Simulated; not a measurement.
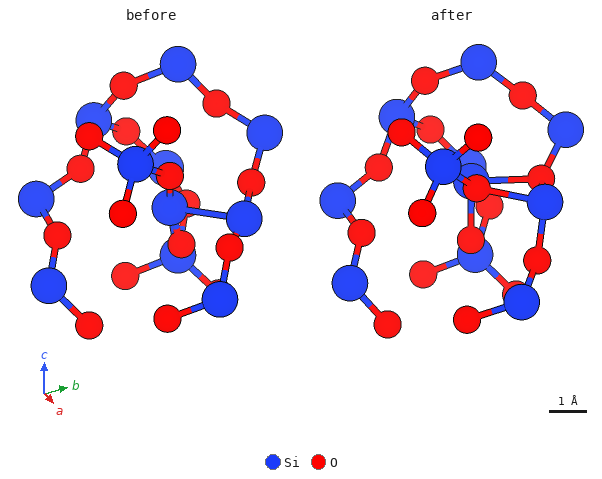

The structure of a defect cell of composition Si55O108 before (left) and after (right) a relaxation, at one scale.

Style: ball-and-stick. Shown: the atoms within 4.2 Å of the atom that moves most (axes of the cell of the calculation (origin shifted)), slightly off an axis.

These are results of an electronic-structure code, DFT, PBEsol, PAW, plane waves, not measurements. (plane-wave cutoff 420 eV; k-point mesh 1 × 1 × 1; mesh shifted by (0.25, 0.25, 0.25); no spin polarisation; atoms relaxed in a fixed cell; force threshold 0.03 eV/Å; at most 80 steps)

Q: Summarise the run.

A: A Si atom moves most: 0.79 Å roughly along [−1 0 2]. Largest moves by element: Si 0.79 Å, O 0.67 Å. The cell stays as it was. Among the contacts that change: O–Si 1.030 → 1.659 Å, O–Si 1.197 → 1.680 Å, O–Si 2.385 → 1.938 Å, Si–Si 2.431 → 2.858 Å. New near contacts form, among them: O–Si (2.36 → 1.95 Å), O–Si (2.38 → 1.94 Å). Bond angles that change, for instance: O–Si–O 155.0° → 100.7°, O–Si–O 150.1° → 97.5°, Si–O–Si 165.3° → 129.1°. The energy falls by 37.075 eV per cell of the calculation in 22 geometry steps. Largest force component: 76 eV/Å at the start, 0.02 eV/Å at the end. The run took 31 s on 1 × NVIDIA GB200 with 8 threads of Arm Neoverse-V2, peak memory 2.2 GiB.
